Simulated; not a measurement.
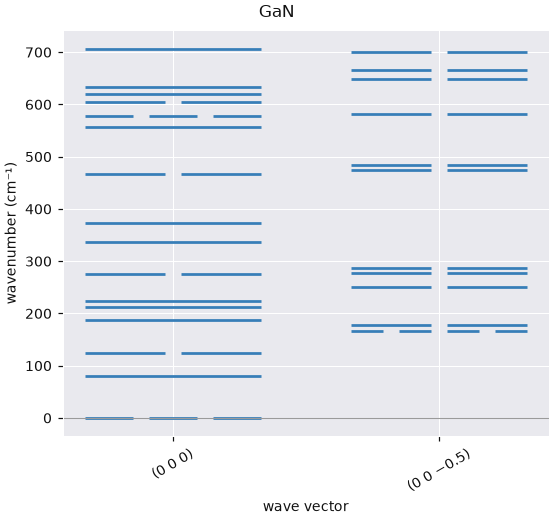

Figure. Phonon frequencies at several wave vectors (in fractions of the reciprocal vectors of the given cell) for GaN, space group P4_2/mnm (No. 136) (cell built by us, not taken from a database). Imaginary frequencies are drawn as negative.

No frequency is imaginary, so the structure is stable to these displacements at the wave vectors computed. The highest mode among the wave vectors computed lies at 707.0 cm⁻¹, at (0 0 0) (at the zone centre itself the field of polar modes is left out).

Computed with an electronic-structure code: harmonic phonon frequencies at the irreducible points of a q mesh with atoms at rest in the given cell, q in fractions of the reciprocal cell vectors, no long-range term at q = 0, imaginary frequencies are negative, the first points where there are many; plane waves with PAW datasets. Level: PBE, no spin polarisation.

- wave cutoff: 420 eV
- k mesh: 6×6×8
- occupations: fixed
- pressure: 0 GPa
- phonon method: linear response
- q mesh: 1×1×2

Structure:
```yaml
crystal:
  lattice:
    - [5.53501, 0.00000, 0.00000]
    - [0.00000, 5.53501, 0.00000]
    - [0.00000, 0.00000, 3.21407]
  atoms:
    - { symbol: Ga, position: [0.67942, 0.67942, 0.00000] }
    - { symbol: Ga, position: [0.17942, 0.82058, 0.50000] }
    - { symbol: Ga, position: [0.82058, 0.17942, 0.50000] }
    - { symbol: Ga, position: [0.32058, 0.32058, 0.00000] }
    - { symbol: N, position: [0.81780, 0.81780, 0.50000] }
    - { symbol: N, position: [0.18220, 0.18220, 0.50000] }
    - { symbol: N, position: [0.68220, 0.31780, 0.00000] }
    - { symbol: N, position: [0.31780, 0.68220, 0.00000] }
```

Caveats: response not fully shown to be converged on the k mesh.

Cost: the PBE phonon run behind this took 4.6 min (wall time) on 4 threads of Arm Neoverse V1, with a peak memory of 2.8 GiB. Command: `dft run input.yaml --threads 4 --pin off --max-ram 8192MiB --backend cpu --events-out ev --progress --plain --runs-dir out`. The host was shared with other jobs. The program was a development build.
